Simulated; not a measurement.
**Run report: In, geometry relaxation**

The run: geometry relaxation of In (1 atom in the cell). Method and program: DFT, PBEsol, PAW with the program's default frozen-core files, scalar-relativistic, no spin polarisation.

The structure was built on a prototype by a generator; it need not be a known phase. It belongs to a series of runs on one base structure; here: cell relaxed at zero pressure.

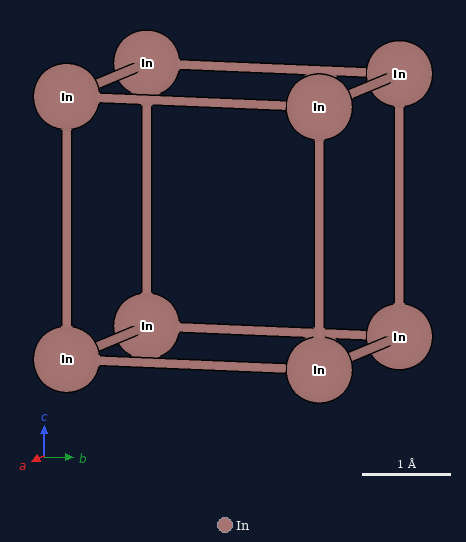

Figure 1. The structure as given in the input (ball-and-stick view of the cell of the calculation, seen slightly off an axis). An atom can appear more than once, as a periodic image. Near neighbours in the periodic cell (some may lie outside the picture): In has 6 In at 3.02 Å.

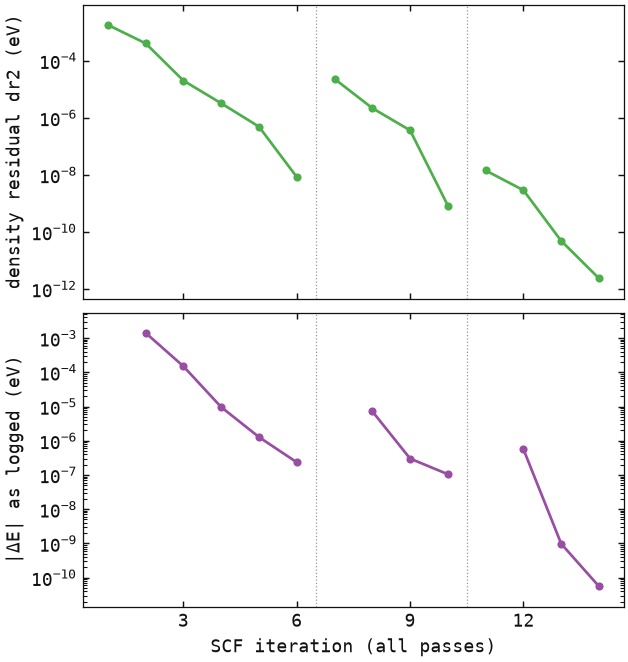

Figure 2. Convergence of the self-consistent field: density residual dr2 and size of the energy change against the SCF iteration. The dotted lines part the SCF passes of the relaxation: geometry steps, rejected trials and re-solves on a re-selected basis. The passes take 6, 4 and 4 iterations.

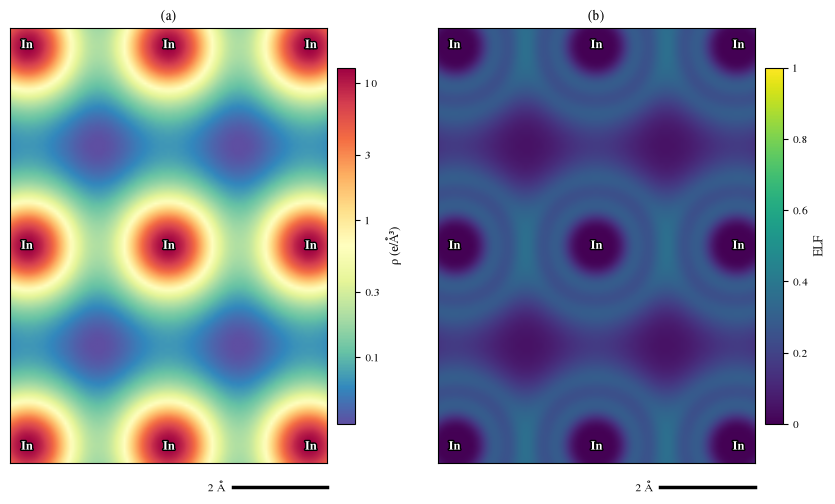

Figure 3. (a) valence electron density; (b) ELF on the (011) plane of the conventional cell. Atoms in the plane: In. In–In (3.01 Å): ρ at the midpoint is about 0.21 e/Å³; the ELF is about 0.35 at the midpoint (metallic bonding. Away from the nuclei the density in this plane falls to 0.03 e/Å³ at its lowest. In a PAW calculation such maps are meaningful between the atoms, not at the nuclei.

These pictures come from the run below.

The input
```yaml
crystal:
  lattice:
    - [3.0230622565, 0.0, 0.0]
    - [0.0, 3.0230622565, 0.0]
    - [0.0, 0.0, 3.0230622565]
  atoms:
    - { symbol: In, position: [0.0, 0.0, 0.0] }
kpoints:
  mp_grid: { grid: [14, 14, 14] }
scf:
  occupations: { method: fermi_dirac, width: 0.05 }
hamiltonian:
  xc: pbesol
  pseudopotentials: { kind: paw }
output:
  forces: true
  stress: true
  write_density: true
  write_potential: true
  elf: true
  volumetric_format: npy
relax:
  f_tol: 0.005
  max_steps: 40
  cell: {}
```

Run as:
```bash
dft run input.yaml --threads 1 --pin off --max-ram 2048MiB --backend cpu --events-out ev --progress --plain --runs-dir out
```

The program's output
```
Engine: dft, aarch64-unknown-linux-gnu
Pseudopotentials: kind: paw
Pseudopotential: In, paw, valence charge 13, recommended cutoff 420 eV (normal), In.paw
Functional definition: PBEsol
  exchange = pbesol_x
  correlation = pbesol_c
Crystal: 1 atoms, lattice volume = 27.627 Å³
Basis set: ecut = 420 eV, 515 PW (Γ), exchange–correlation on 48×48×48 points (8 copies of the dense FFT grid, shifted against one another)
Bands: 11, of which v1, the nominal top of the filled ones, is band 7 counted from 1 (6 counted from 0)
Symmetry: 48 space group operations
Space group: Pm-3m (ITA 221), of the structure as read, at distance tolerance 3.0e-5 Å
k-points: 120 of 2744
Non-local potential: In, projectors of the file, l = 0: 2, l = 1: 2, l = 2: 2, l = 3: 2
PAW form: soft (Blöchl's): semilocal exchange-correlation on the pseudo side does not see the compensation charge
PAW frozen core: In, regenerated for the run's functional, and the local potential with it (the file was generated under x = pbe(κ = 0.804, μ = 0.2195149727645171), c = pbe(β = 0.06672455060314922))
PAW one-centre angular grid: In, 590 points (default); XC on 64 Gauss nodes
Initial density: superposition of atomic densities (neutral atoms: chi_scale 0, normalization atom), corrected by the library's trained network
Initial wavefunctions: pseudopotential atomic-orbital guess
Functional: x = pbesol(κ = 0.804, μ = 0.12345679012345678), c = pbesol(β = 0.046)
SCF iter   1: F=—  HF=-5525.313672 eV  |F-HF|=—  |Δ(HF+E_count)|=         —  Δρ=2.80e-3  dr2=1.81e-3  ethr=1.77e-3  ⟨swp⟩=5.8  Hψ=8091  notcnv=0
preconditioner: auto → none  [metal: Δε(μ)=0.055 eV  Ē_g=19.668 eV  σ=0.050 eV  W_gap=0.26  n_scr=6 (ndim 8)  ℏωp=25.5 eV  f_vac=0.000  D(μ)=0.58/eV (n_scr^D=0)  sad-step TF]
SCF iter   2: F=—  HF=-5525.312248 eV  |F-HF|=—  |Δ(HF+E_count)|=   1.42e-3  Δρ=1.23e-3  dr2=4.07e-4  ethr=1.39e-5  ⟨swp⟩=1.5  Hψ=2484  notcnv=0
SCF iter   3: F=—  HF=-5525.312098 eV  |F-HF|=—  |Δ(HF+E_count)|=   1.50e-4  Δρ=3.62e-4  dr2=2.01e-5  ethr=3.13e-6  ⟨swp⟩=2.0  Hψ=2060  notcnv=0  defer=4
SCF iter   4: F=—  HF=-5525.312088 eV  |F-HF|=—  |Δ(HF+E_count)|=   9.63e-6  Δρ=1.37e-4  dr2=3.22e-6  ethr=1.55e-7  ⟨swp⟩=2.0  Hψ=2011  notcnv=0  defer=4
SCF iter   5: F=—  HF=-5525.312087 eV  |F-HF|=—  |Δ(HF+E_count)|=   1.28e-6  Δρ=5.29e-5  dr2=4.88e-7  ethr=2.48e-8  ⟨swp⟩=2.2  Hψ=2076  notcnv=0  defer=4
SCF iter   6: F=-5525.312087 eV  HF=-5525.312087 eV  |F-HF|=8.76e-9  |Δ(HF+E_count)|=   2.35e-7  Δρ=6.96e-6  dr2=8.39e-9  ethr=7.69e-10  ⟨swp⟩=7.9  Hψ=6654  notcnv=0
SCF 1 converged in 6 iterations: F = -5525.312087 eV  dr2 = 8.39e-9
  greatest PAW one-centre occupation: 0.981 electrons in one spin orbital (limit 2), on the In atom at site 0 (counted from 0), in its partial waves of l = 2
relax step   1: F+E_penalty+E_count = -5525.31208656 eV  Δ(F+E_penalty+E_count) = +0.000e0 eV  max|allowed force component| = 0.000e0 eV/Å  Δτ_max = 0.0000 Å  P = -0.424 GPa  Ω = 27.627 Å³  (6 SCF iters, dr2 threshold 1.00e-7 eV, accepted)
Crystal: 1 atoms, lattice volume = 27.331 Å³
Initial density: handed on by an earlier stage of this run
Initial wavefunctions: those handed on with the density
iter 1 solved again at ethr=8.22e-8 eV; its pass at ethr=3.10e-3 eV (dr2=1.07e-5 eV) is discarded
SCF iter   1: F=—  HF=-5525.312545 eV  |F-HF|=—  |Δ(HF+E_count)|=         —  Δρ=2.74e-4  dr2=2.31e-5  ethr=8.22e-8  ⟨swp⟩=3.0  Hψ=11398  notcnv=0
eigensolver tolerance schedule calibrated: the retry pair's looser diagonalisation under-reported the residual by θ = 0.54 (0.12/decade); ethr = c·dr2/N_el runs at the constant in force after the calibration composes with the one it found (an armed cap, an earlier calibration), c = 7.2e-2
preconditioner: auto → none  [metal: Δε(μ)=0.056 eV  Ē_g=19.789 eV  σ=0.050 eV  W_gap=0.27  n_scr=6 (ndim 8)  ℏωp=25.6 eV  f_vac=0.000  D(μ)=0.57/eV (n_scr^D=0)]
SCF iter   2: F=—  HF=-5525.312537 eV  |F-HF|=—  |Δ(HF+E_count)|=   7.24e-6  Δρ=1.37e-4  dr2=2.18e-6  ethr=8.22e-8  ⟨swp⟩=2.0  Hψ=2097  notcnv=0
SCF iter   3: F=—  HF=-5525.312538 eV  |F-HF|=—  |Δ(HF+E_count)|=   3.01e-7  Δρ=5.23e-5  dr2=3.63e-7  ethr=1.21e-8  ⟨swp⟩=1.0  Hψ=1320  notcnv=0
SCF iter   4: F=-5525.312538 eV  HF=-5525.312538 eV  |F-HF|=1.31e-10  |Δ(HF+E_count)|=   1.05e-7  Δρ=1.58e-6  dr2=8.31e-10  ethr=5.57e-10  ⟨swp⟩=7.7  Hψ=6015  notcnv=0
SCF 2 converged in 4 iterations: F = -5525.312538 eV  dr2 = 8.31e-10
relax step   2: F+E_penalty+E_count = -5525.31253776 eV  Δ(F+E_penalty+E_count) = -4.512e-4 eV  max|allowed force component| = 0.000e0 eV/Å  Δτ_max = 0.0000 Å  P = +0.005 GPa  Ω = 27.331 Å³  energy of the carried Pulay correction = +6.011e-5 eV  (4 SCF iters, dr2 threshold 1.00e-7 eV, accepted)
Initial wavefunctions: pseudopotential atomic-orbital guess (no wavefunctions were taken with the density)
iter 1 solved again at ethr=1.45e-7 eV; its pass at ethr=3.10e-3 eV (dr2=1.88e-5 eV) is discarded
SCF iter   1: F=—  HF=-5525.312478 eV  |F-HF|=—  |Δ(HF+E_count)|=         —  Δρ=1.65e-5  dr2=1.42e-8  ethr=1.45e-7  ⟨swp⟩=2.5  Hψ=11392  notcnv=0
preconditioner: auto → none  [metal: Δε(μ)=0.056 eV  Ē_g=19.796 eV  σ=0.050 eV  W_gap=0.27  n_scr=6 (ndim 8)  ℏωp=25.6 eV  f_vac=0.000  D(μ)=0.57/eV (n_scr^D=0)]
SCF iter   2: F=—  HF=-5525.312477 eV  |F-HF|=—  |Δ(HF+E_count)|=   5.65e-7  Δρ=7.70e-6  dr2=2.88e-9  ethr=1.09e-10  ⟨swp⟩=2.2  Hψ=2091  notcnv=0
SCF iter   3: F=—  HF=-5525.312477 eV  |F-HF|=—  |Δ(HF+E_count)|=  9.75e-10  Δρ=9.18e-7  dr2=4.81e-11  ethr=2.22e-11  ⟨swp⟩=2.2  Hψ=2107  notcnv=0
SCF iter   4: F=-5525.312477 eV  HF=-5525.312477 eV  |F-HF|=0.00e0  |Δ(HF+E_count)|=  5.55e-11  Δρ=1.55e-7  dr2=2.34e-12  ethr=1.00e-12  ⟨swp⟩=5.6  Hψ=4787  notcnv=0
SCF 3 converged in 4 iterations: F = -5525.312477 eV  dr2 = 2.34e-12
relax step   3: F+E_penalty+E_count = -5525.31247748 eV  Δ(F+E_penalty+E_count) = +6.028e-5 eV  max|allowed force component| = 0.000e0 eV/Å  Δτ_max = 0.0000 Å  P = +0.005 GPa  Ω = 27.331 Å³  stress off target by 5.34e-3 GPa  SCF on the basis re-selected at this cell (its energy is not comparable with the rows above)  (4 SCF iters)
basis re-selected at this cell: Δ(F+E_penalty+E_count) = +6.028e-5 eV, ΔP = +0.000 GPa vs the last step (what re-selecting the basis moved, of the pressure what is left beyond the Pulay correction that the steps carried, after the strain that the cell walked since its last selection, with what the two solves' SCF thresholds leave and, on support functions, any second-order correction that the steps lacked; it is no measure of the basis error at this ecutwfc). This SCF's stress stands 5.34e-3 GPa from its target on what of the cell is left free (relax.cell.stress_tol is 5.00e-2 GPa) and its largest allowed force component is 0.00e0 eV/Å (relax.f_tol is 5.00e-3 eV/Å): within both
SCF converged after 4 iterations
Free energy (F): -5525.312477 eV
Harris-Foulkes:  -5525.312477 eV  (|F-HF|=0.00e0)
Internal energy: -5525.307922 eV  (E = F + TS)
E sigma→0 (E₀):  -5525.310200 eV
Entropy (-TS):   -0.004555 eV (-4.555 meV/atom)
Fermi energy:    9.287773 eV
--- Per-component energies (eV) ---
  E_band       = -34.896055
  E_kinetic    = 242.145521
  E_local      = -1141.474714  (includes V_loc(G=0)·N_el)
  E_nonlocal   = 367.235849
  E_hartree    = 448.414674
  E_xc         = -214.051829
  E_vxc        = -100.475767  (∫ρ·V_xc dr)
  E_paw        = -4081.702330  (= ΣΔE_a)
  E_vpaw       = -299.156323  (= ΣTr[D̂ρ^β])
  E_aug_tail   = 0.000025  (compensation charges beyond the density's cutoff)
  E_ewald      = -1146.111020
  E_core_change = 0.235902  (= ΣΔE_core)
  E_smearing   = -0.004555  (= −TS)
  E_closure    = 0.000000  (closes the sum)
  Σ components = -5525.312477   (vs F -5525.312477, Δ=0.00e0)
--- Forces (eV/Å), atoms counted from 1 ---
  atom   1  In    -0.00000000     0.00000000     0.00000000
  max |Σ_I F_I| component: 1.64e-32 eV/Å
--- Stress (GPa, compression-positive) ---
        0.005336       0.000000       0.000000
        0.000000       0.005336       0.000000
        0.000000       0.000000       0.005336
  P = ⅓ Tr σ = 0.0053 GPa (0.053 kbar)
--- Band table (eV; the first three rows and the last of 120) ---
  k-point 0: bands = ["-5.6707", "-5.6707", "-4.8728", "-4.8728", "-4.8728", "0.0054", "16.7694", "16.7694", "16.7694", "20.0469", "20.0469"]
  k-point 1: bands = ["-5.6681", "-5.6431", "-4.8839", "-4.8839", "-4.8719", "0.0944", "15.6109", "16.8737", "16.8737", "20.0967", "20.6291"]
  k-point 2: bands = ["-5.6608", "-5.5664", "-4.9151", "-4.9151", "-4.8693", "0.3638", "13.6492", "17.1805", "17.1805", "20.2463", "20.9247"]
  k-point 119: bands = ["-5.3790", "-5.3790", "-5.3790", "-4.6330", "-4.6330", "11.4547", "11.4547", "11.4547", "12.5176", "16.6148", "16.6148"]
--- Relaxed structure (2 steps of the walk, 2 accepted, 1 SCFs on fresh bases) ---
  F+E_penalty+E_count = -5525.31247748 eV   max|allowed force component| = 0.000e0 eV/Å   (the final SCF, on the basis selected at the relaxed cell)
  cell:  # Å, volume = 27.3313 Å³
    - [3.01222003455747, -1.7654357823549661e-34, 0.0]
    - [-1.7654357823549661e-34, 3.01222003455747, 0.0]
    - [-6.419766481290786e-35, 0.0, 3.01222003455747]
  atoms:
    - { symbol: In, position: [0.0, 0.0, 0.0] }
```

File rho_z.tsv
```
# z_ang	rho[e/angstrom^3]
# format = dft-planar-average/11
# lattice	3.012220035	-0.000000000	0.000000000
# lattice	-0.000000000	3.012220035	0.000000000
# lattice	-0.000000000	0.000000000	3.012220035
# sites	1
# site	49	0.000000000	0.000000000	0.000000000
0.000000	1.302598e0
0.125509	1.234011e0
0.251018	1.053113e0
0.376528	8.180394e-1
0.502037	5.880042e-1
0.627546	4.017725e-1
0.753055	2.724324e-1
0.878564	1.924365e-1
1.004073	1.451670e-1
1.129583	1.167203e-1
1.255092	9.980902e-2
1.380601	9.089258e-2
1.506110	8.809539e-2
1.631619	9.089258e-2
1.757128	9.980902e-2
1.882638	1.167203e-1
2.008147	1.451670e-1
2.133656	1.924365e-1
2.259165	2.724324e-1
2.384674	4.017725e-1
2.510183	5.880042e-1
2.635693	8.180394e-1
2.761202	1.053113e0
2.886711	1.234011e0
```

File v_z.tsv
```
# z_ang	v_es[eV]	v_tot[eV]
# format = dft-planar-average/11
# xc	pbesol
# density_cutoff_ev	1680
# datasets	In=:simpson_from_first_knot:soft:shift=-803670
# lattice	3.012220035	-0.000000000	0.000000000
# lattice	-0.000000000	3.012220035	0.000000000
# lattice	-0.000000000	0.000000000	3.012220035
# sites	1
# site	49	0.000000000	0.000000000	0.000000000
0.000000	-3.130246e0	-1.677669e1
0.125509	-2.876612e0	-1.638813e1
0.251018	-2.100175e0	-1.521069e1
0.376528	-7.833063e-1	-1.324372e1
0.502037	1.030367e0	-1.057930e1
0.627546	3.208460e0	-7.436221e0
0.753055	5.525859e0	-4.163598e0
0.878564	7.671360e0	-1.206200e0
1.004073	9.317712e0	1.051064e0
1.129583	1.038160e1	2.536283e0
1.255092	1.105336e1	3.451339e0
1.380601	1.144059e1	3.945329e0
1.506110	1.156646e1	4.099990e0
1.631619	1.144059e1	3.945329e0
1.757128	1.105336e1	3.451339e0
1.882638	1.038160e1	2.536283e0
2.008147	9.317712e0	1.051064e0
2.133656	7.671360e0	-1.206200e0
2.259165	5.525859e0	-4.163598e0
2.384674	3.208460e0	-7.436221e0
2.510183	1.030367e0	-1.057930e1
2.635693	-7.833063e-1	-1.324372e1
2.761202	-2.100175e0	-1.521069e1
2.886711	-2.876612e0	-1.638813e1
```

Trajectory as extended XYZ (Å, eV, eV/Å), 3 frames, from step=1 to step=3
```
1
Lattice="3.0231 0.0000 0.0000 0.0000 3.0231 0.0000 0.0000 0.0000 3.0231" Properties=species:S:1:pos:R:3:forces:R:3 step=1 energy=-5525.31209 pressure_GPa=-0.42
In    0.0000    0.0000    0.0000    0.0000   0.0000   0.0000
1
Lattice="3.0122 0.0000 0.0000 0.0000 3.0122 0.0000 0.0000 0.0000 3.0122" Properties=species:S:1:pos:R:3:forces:R:3 step=2 energy=-5525.31254 pressure_GPa=0.01
In    0.0000    0.0000    0.0000    0.0000   0.0000   0.0000
1
Lattice="3.0122 0.0000 0.0000 0.0000 3.0122 0.0000 0.0000 0.0000 3.0122" Properties=species:S:1:pos:R:3:forces:R:3 step=3 energy=-5525.31248 pressure_GPa=0.01
In    0.0000    0.0000    0.0000    0.0000   0.0000   0.0000
```

Summary

```json
{"quantity": "outcome", "value": "converged"}
{"quantity": "space group (tolerance 0.01 Å)", "value": "Pm-3m (221)"}
{"quantity": "electrons treated", "value": "13"}
{"quantity": "free energy", "value": "−5525.3125 eV"}
{"quantity": "Fermi energy", "value": "9.288 eV"}
{"quantity": "pressure", "value": "0.01 GPa"}
{"quantity": "final volume", "value": "27.33 Å³"}
{"quantity": "largest force (length of the vector) at the end", "value": "under 0.001 eV/Å"}
{"quantity": "final cell", "value": "a = 3.012 Å, b = 3.012 Å, c = 3.012 Å, α = 90.00°, β = 90.00°, γ = 90.00°"}
{"quantity": "hardware", "value": "1 thread of Arm Neoverse N1, 24 GiB of memory available, shared host"}
{"quantity": "wall time", "value": "10 s"}
{"quantity": "peak memory", "value": "0.33 GiB"}
```
